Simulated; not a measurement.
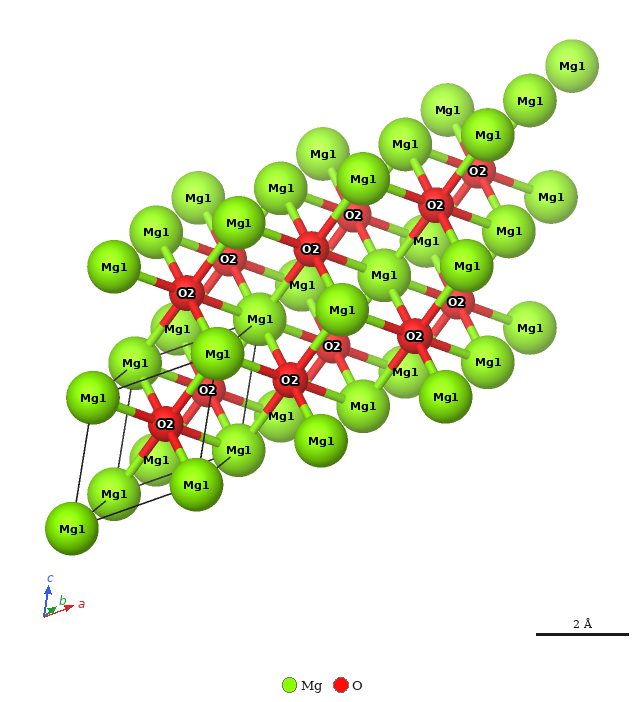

The structure (ball-and-stick view of the reduced cell, repeated 3 × 2 × 2, seen slightly off an axis; atoms are numbered from 1 in the order of the input).

## Two runs on MgO

System: MgO (R-3m, 2 atoms in the cell).
Method of run 1: DFT, PBE, plane waves, PAW, no spin polarisation.

The structure was built on a prototype by a generator. The geometry comes from this level: r2SCAN (a point of a series of strains). Text and figures count atoms from 1; the logs count them from 0 in places.

### Input, run 1
```yaml
crystal:
  lattice:
    - [0.0374105964, 2.0975346636, 2.0975346636]
    - [2.0975346636, 0.0374105964, 2.0975346636]
    - [2.0975346636, 2.0975346636, 0.0374105964]
  atoms:
    - { symbol: Mg, position: [0.0, 0.0, 0.0] }
    - { symbol: O, position: [0.5, 0.5, 0.5] }
kpoints:
  mp_grid: { grid: [10, 10, 10] }
  band_path:
    path:
      - [0.0, 0.0, 0.0]
      - [0.5, 0.0, 0.5]
      - [0.625, 0.25, 0.625]
      - [0.375, 0.375, 0.75]
      - [0.5, 0.5, 0.5]
      - [0.5, 0.25, 0.75]
    npoints: 1
hamiltonian:
  xc: pbe
scf:
  occupations: { method: fermi_dirac, width: 0.02 }
  n_extra_bands: 4
output:
  forces: true
  stress: true
  eigenvalues: true
```

Launched with:
```bash
dft run input.yaml --threads 2 --pin off --max-ram 20275MiB --backend cpu --events-out ev --progress --plain --runs-dir out
```

Hardware: 2 threads of AMD EPYC (Zen 3), 144 GiB of memory available, shared host.

### Output, shortened to warnings, some set-up lines, iterations and results (run 1)
```
Basis set: ecut = 420 eV, 333 PW (Γ), exchange–correlation on 40×40×40 points (8 copies of the dense FFT grid, shifted against one another)
Symmetry: 12 space group operations
k-points: 116 of 1000
Initial density: superposition of atomic densities (neutral atoms: chi_scale 0, normalization atom), corrected by the library's trained network
[...]
SCF iter   1: F=—  HF=-2494.085310 eV  |F-HF|=—  |Δ(HF+E_count)|=         —  Δρ=7.73e-4  dr2=3.72e-5  ethr=1.77e-3  ⟨swp⟩=5.9  Hψ=8277  notcnv=0
SCF iter   2: F=—  HF=-2494.085981 eV  |F-HF|=—  |Δ(HF+E_count)|=   6.71e-4  Δρ=4.00e-4  dr2=8.08e-6  ethr=2.33e-7  ⟨swp⟩=2.8  Hψ=3717  notcnv=0
SCF iter   3: F=—  HF=-2494.086009 eV  |F-HF|=—  |Δ(HF+E_count)|=   2.83e-5  Δρ=1.81e-4  dr2=1.11e-6  ethr=5.05e-8  ⟨swp⟩=2.4  Hψ=2385  notcnv=0
SCF iter   4: F=—  HF=-2494.086018 eV  |F-HF|=—  |Δ(HF+E_count)|=   9.17e-6  Δρ=6.31e-5  dr2=3.93e-7  ethr=6.95e-9  ⟨swp⟩=2.5  Hψ=2118  notcnv=0
SCF iter   5: F=-2494.086019 eV  HF=-2494.086019 eV  |F-HF|=2.52e-8  |Δ(HF+E_count)|=   8.56e-7  Δρ=1.93e-5  dr2=3.29e-8  ethr=2.46e-9  ⟨swp⟩=2.0  Hψ=1855  notcnv=0
SCF iter   6: F=-2494.086019 eV  HF=-2494.086019 eV  |F-HF|=2.83e-10  |Δ(HF+E_count)|=   6.91e-9  Δρ=1.68e-6  dr2=1.68e-10  ethr=2.06e-10  ⟨swp⟩=2.0  Hψ=4788  notcnv=0
SCF 1 converged in 6 iterations: F = -2494.086019 eV  dr2 = 1.68e-10
NSCF: frozen V_eff on 6 k-points
SCF converged after 6 iterations
Free energy (F): -2494.086019 eV
Harris-Foulkes:  -2494.086019 eV  (|F-HF|=2.83e-10)
Internal energy: -2494.086019 eV  (E = F + TS)
E sigma→0 (E₀):  -2494.086019 eV
Fermi energy:    11.239919 eV
--- Per-component energies (eV) ---
  E_band       = -284.196724
  E_kinetic    = 257.016912
  E_local      = -1577.478508  (includes V_loc(G=0)·N_el)
  E_nonlocal   = 142.903313
  E_hartree    = 545.527122
  E_xc         = -105.657311
  E_vxc        = -135.433588  (∫ρ·V_xc dr)
  E_paw        = -450.004010  (= ΣΔE_a)
  E_vpaw       = -62.261390  (= ΣTr[D̂ρ^β])
  E_aug_tail   = 0.002574  (compensation charges beyond the density's cutoff)
  E_ewald      = -1306.396111
  E_smearing   = -0.000000  (= −TS)
  E_closure    = 0.000000  (closes the sum)
  Σ components = -2494.086019   (vs F -2494.086019, Δ=0.00e0)
--- Forces (eV/Å), atoms counted from 1 ---
  atom   1  Mg    -0.00000000    -0.00000000    -0.00000000
  atom   2  O      0.00000000     0.00000000     0.00000000
  max |Σ_I F_I| component: 1.26e-29 eV/Å
--- Stress (GPa, compression-positive) ---
       11.823090      -2.844827      -2.844827
       -2.844827      11.823090      -2.844827
       -2.844827      -2.844827      11.823090
  P = ⅓ Tr σ = 11.8231 GPa (118.231 kbar)
```

For run 2 the input was changed thus:
```diff
-  xc: pbe
+  xc: r2scan
-  occupations: { method: fermi_dirac, width: 0.02 }
+  occupations: { method: fixed }
```

Predict how the results change.

The total energies belong to different methods, so their difference says nothing on which is more stable or more accurate. The gap on the mesh goes from 5.05 to 5.95 eV. The pressure goes from 11.82 to 6.05 GPa. The functional changes from PBE to r2SCAN. The number of SCF iterations is the same. The default cutoff goes from 420 to 500 eV with the change. The plane waves at Γ go from 333 to 465.

### Output, shortened to warnings, some set-up lines, iterations and results (run 2)
```
Basis set: ecut = 500 eV, 465 PW (Γ), exchange–correlation on 96×96×96 points (64 copies of the dense FFT grid, shifted against one another)
Symmetry: 12 space group operations
k-points: 116 of 1000
Initial density: superposition of atomic densities (neutral atoms: chi_scale 0, normalization atom), corrected by the library's trained network
[...]
SCF iter   1: F=—  HF=-2498.225710 eV  |F-HF|=—  |Δ(HF+E_count)|=         —  Δρ=9.84e-3  dr2=9.21e-3  dr2_τ=7.69e-2  ethr=1.77e-3  ⟨swp⟩=4.8  Hψ=7358  notcnv=0  defer=212
SCF iter   2: F=—  HF=-2498.314600 eV  |F-HF|=—  |Δ(HF+E_count)|=   8.89e-2  Δρ=4.60e-3  dr2=1.63e-3  dr2_τ=1.90e-4  ethr=5.75e-5  ⟨swp⟩=3.0  Hψ=3674  notcnv=0  defer=232
SCF iter   3: F=—  HF=-2498.314678 eV  |F-HF|=—  |Δ(HF+E_count)|=   7.77e-5  Δρ=1.09e-3  dr2=6.76e-5  dr2_τ=1.11e-5  ethr=1.02e-5  ⟨swp⟩=3.0  Hψ=2552  notcnv=0  defer=232
SCF iter   4: F=—  HF=-2498.314677 eV  |F-HF|=—  |Δ(HF+E_count)|=   9.02e-7  Δρ=3.18e-4  dr2=1.57e-5  dr2_τ=1.74e-6  ethr=4.23e-7  ⟨swp⟩=2.2  Hψ=2075  notcnv=0  defer=230
SCF iter   5: F=-2498.314672 eV  HF=-2498.314672 eV  |F-HF|=1.21e-7  |Δ(HF+E_count)|=   4.77e-6  Δρ=3.26e-5  dr2=5.44e-8  dr2_τ=2.69e-8  ethr=9.80e-8  ⟨swp⟩=2.0  Hψ=1733  …
SCF iter   6: F=-2498.314672 eV  HF=-2498.314672 eV  |F-HF|=2.79e-10  |Δ(HF+E_count)|=   1.33e-7  Δρ=8.09e-6  dr2=2.86e-9  dr2_τ=7.76e-10  ethr=3.40e-10  ⟨swp⟩=5.1  Hψ=6902  …
SCF 1 converged in 6 iterations: F = -2498.314672 eV  dr2 = 2.86e-9
NSCF: frozen V_eff on 6 k-points
SCF converged after 6 iterations
Free energy (F): -2498.314672 eV
Harris-Foulkes:  -2498.314672 eV  (|F-HF|=2.79e-10)
Internal energy: -2498.314672 eV  (E = F + TS)
E sigma→0 (E₀):  -2498.314672 eV
Fermi energy:    8.286213 eV
--- Per-component energies (eV) ---
  E_band       = -304.093293
  E_kinetic    = 257.776235
  E_local      = -1580.068247  (includes V_loc(G=0)·N_el)
  E_nonlocal   = 142.608003
  E_hartree    = 547.366564
  E_xc         = -103.626664
  E_vxc        = -149.496688  (∫ρ·V_xc dr)
  E_paw        = -455.917333  (= ΣΔE_a)
  E_vpaw       = -79.264425  (= ΣTr[D̂ρ^β])
  E_aug_tail   = 0.001031  (compensation charges beyond the density's cutoff)
  E_vtau       = 9.618071  (kinetic-family band-sum trace: ∫τ·v_τ [+ j·A + Jᵃ·Aᵃ] dr)
  E_ewald      = -1306.396111
  E_core_change = -0.058149  (= ΣΔE_core)
  E_smearing   = -0.000000  (= −TS)
  E_closure    = -0.000000  (closes the sum)
  Σ components = -2498.314672   (vs F -2498.314672, Δ=0.00e0)
--- Forces (eV/Å), atoms counted from 1 ---
  atom   1  Mg    -0.00000000     0.00000000    -0.00000000
  atom   2  O      0.00000000    -0.00000000     0.00000000
  max |Σ_I F_I| component: 1.89e-29 eV/Å
--- Stress (GPa, compression-positive) ---
        6.048538      -3.027236      -3.027236
       -3.027236       6.048538      -3.027236
       -3.027236      -3.027236       6.048538
  P = ⅓ Tr σ = 6.0485 GPa (60.485 kbar)
```

### The two runs side by side

| quantity | run 1 | run 2 |
| --- | --- | --- |
| outcome | converged | converged |
| free energy per atom (eV) | −1247.0430 | −1249.1573 |
| gap on the mesh (eV) | 5.05 | 5.95 |
| pressure (GPa) | 11.82 | 6.05 |
| largest force (eV/Å) | 0.000 | 0.000 |
| SCF iterations | 6 | 6 |
| irreducible k-points | 116 | 116 |
| plane waves at Γ | 333 | 465 |
| wall time (shared host) | 0.92 s | 1.7 s |

For run 1: The cell is under a pressure of 11.8 GPa at this level, so it is not at its equilibrium volume. For run 2: The cell is under a pressure of 6.0 GPa at this level, so it is not at its equilibrium volume.
